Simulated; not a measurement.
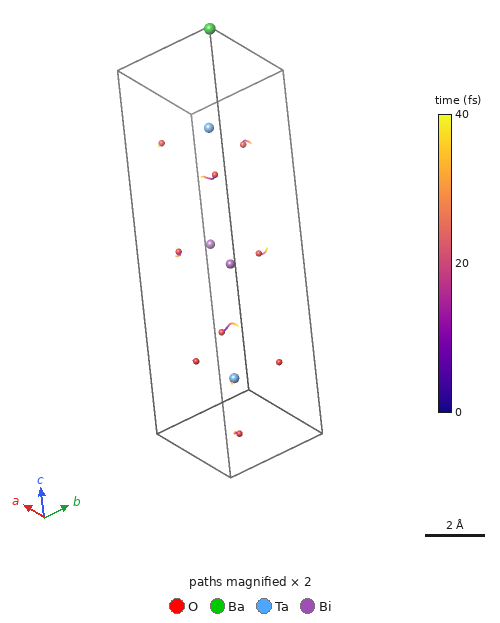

First-principles dynamics of a 14-atom cell of BaTa2Bi2O9, 40 fs long. Lines trace each atom's path, coloured by time; spheres stand at the starting positions. The excursions are magnified 2 times. Seen from a free direction in the simulation cell.

These are results of DFT, PAW plane waves, PBE, not measurements. Set-up: plane-wave cutoff 420 eV; k-point mesh 4 × 4 × 1; Fermi-Dirac smearing 0.05 eV; Langevin thermostat (NVT); set temperature 300 K; time step 1 fs.

Input file:
```yaml
crystal:
  lattice:
    - [-0.01138, 4.012799, -0.023245]
    - [3.991116, -0.01138, 0.114996]
    - [1.615189, 2.076445, -13.047246]
  atoms:
    - { symbol: O, position: [0.367952, 0.333327, 0.315715] }
    - { symbol: O, position: [0.663405, 0.651971, 0.674803] }
    - { symbol: Ba, position: [0.982232, 0.989817, 0.996802] }
    - { symbol: Ta, position: [0.381461, 0.421047, 0.176829] }
    - { symbol: Ta, position: [0.581901, 0.583403, 0.822081] }
    - { symbol: O, position: [0.501383, 0.498991, 0.000113] }
    - { symbol: O, position: [0.752197, 0.252247, 0.500891] }
    - { symbol: O, position: [0.265518, 0.733794, 0.496049] }
    - { symbol: O, position: [0.929089, 0.437015, 0.155383] }
    - { symbol: O, position: [0.406198, 0.922251, 0.156968] }
    - { symbol: O, position: [0.086742, 0.56561, 0.837588] }
    - { symbol: O, position: [0.578744, 0.074659, 0.841955] }
    - { symbol: Bi, position: [0.189664, 0.188765, 0.596982] }
    - { symbol: Bi, position: [0.772928, 0.789278, 0.399047] }
kpoints:
  mp_grid: { grid: [4, 4, 1] }
magnetization:
  spin_polarized: false
scf:
  occupations: { method: fermi_dirac, width: 0.05 }
hamiltonian:
  pseudopotentials: { kind: paw }
  xc: pbe
basis:
  ecutwfc: 420
md:
  timestep: 1.0
  n_steps: 40
  ensemble: nvt_langevin
  temperature: 300.0
  initial_velocities: maxwell_boltzmann
  seed: 664083
```

Command:
```bash
dft run input.yaml --threads 2 --pin off --max-ram 2560MiB --backend cpu --events-out ev --progress --plain --runs-dir out
```

**How do the atoms move?**

Root-mean-square distances from the starting positions over the second half, with the common drift of all atoms taken out: O 0.16 Å, Ta 0.08 Å, Ba 0.06 Å, Bi 0.05 Å. The run lasts only 40 fs, too short to tell vibration from diffusion.

Cost: 100 s on 2 threads of Intel(R) Xeon(R) 6975P-C (Granite Rapids) (shared host), peak memory 0.75 GiB.
